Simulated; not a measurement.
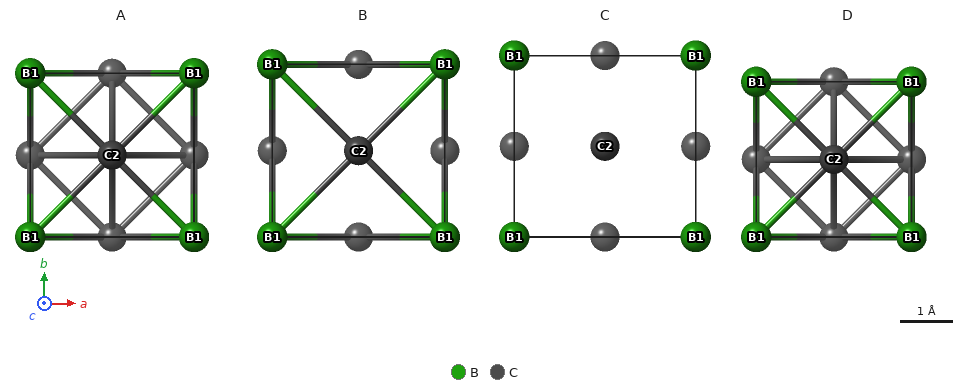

4 geometries from one relaxation of solid BC3 (a generated structure, set up in Pm-3m) (coarse preliminary run), in shuffled order. The picture is a ball-and-stick view of the cell of the calculation, seen along the c axis.

Theory: DFT PBE, scalar-relativistic, plane waves, PAW. Settings: plane-wave cutoff 420 eV; k-point mesh 6 × 6 × 6; occupations gaussian; smearing width 0.1 eV; no spin polarisation; cell and atoms relaxed; force threshold 0.04 eV/Å; at most 70 steps.

**Put them in the order of the run, from the start to the converged end.**

C, B, A, D. They are steps 0, 1, 2, 7, at +578 meV per atom, +298 meV per atom, +84.3 meV per atom relative to the last. After 5 accepted moves (7 points after the start) the energy has fallen by 578 meV per atom. All forces vanish by symmetry, so only the cell relaxes. Pressure: −30.97 GPa at the start and −0.01 GPa at the end. The SCF was repeated twice at an unchanged geometry on a basis and grid sized afresh for the cell, which shifted the energy by 2.1 meV per atom at most. The atoms keep their places relative to the cell (all moves are under 0.005 Å). The drawn cell changes as follows: a = b = c 3.515 → 3.007 Å (−14.4 %); the volume changes by −37.4 %. Near-neighbour distances that change, for instance: B–C 2.486 → 2.127 Å, C–C 2.486 → 2.127 Å. The space group stays Pm-3m (No. 221).

Run time: the PBE cell relaxation behind this (4 atoms in its input) needed 6.1 s (wall time) on one thread of Arm Neoverse V1, with a peak memory of 0.28 GiB. Command: `dft run input.yaml --threads 1 --pin off --max-ram 2048MiB --backend cpu --events-out ev --progress --plain --runs-dir out`. The host was shared, so the time is rough. The program was a development build.
